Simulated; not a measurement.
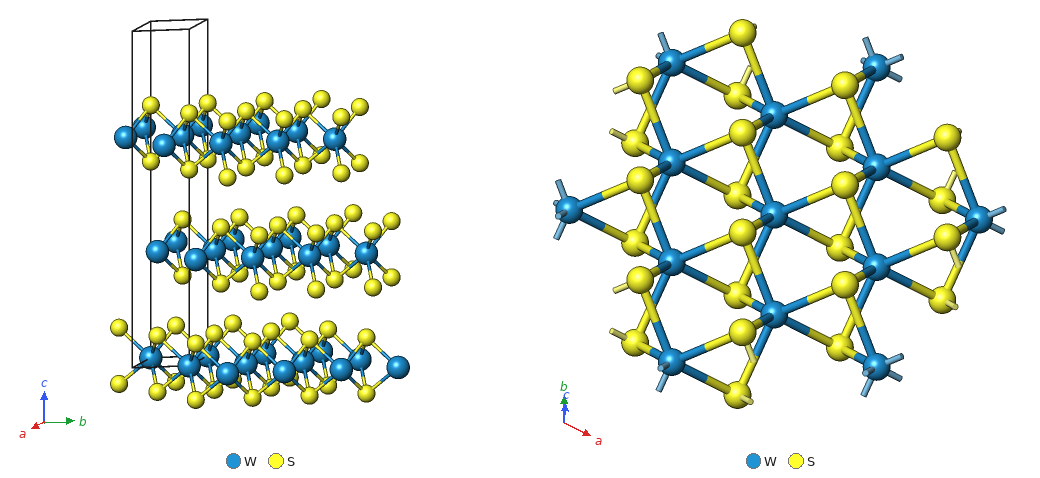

Left: the structure. Right: its underlying net. Nodes are coloured by element. One layer is drawn. Short stubs are edges that leave the cut-out.

WS2 (space group R3m, No. 160): the input geometry of an electronic-structure calculation (not necessarily at equilibrium); the starting structure was generated, so it need not be a known form of this composition.

Bonds are taken as S–W below 2.7 Å. The graph is simplified in the usual way: terminal and isolated atoms are pruned, two-connected atoms become edges.

The result is a binodal (3,6)-connected, two-periodic (layers) net: S is a 3-connected node; W is a 6-connected node, in the ratio 2:1. It is the net of the trigonal-prismatic layers of 2H-MoS2. The layers lie parallel to (001).

| node | links | point symbol | coordination sequence |
| --- | --- | --- | --- |
| S | 3 | 4^3 | 3 13 9 24 15 36 21 48 |
| W | 6 | 4^3.6^12 | 6 6 18 12 30 18 42 24 |

The run behind this (3 atoms in its input) took 3.8 min on 2 threads of Arm Neoverse V2, with a peak memory of 0.44 GiB. The host was shared with other jobs. The program was a development build.
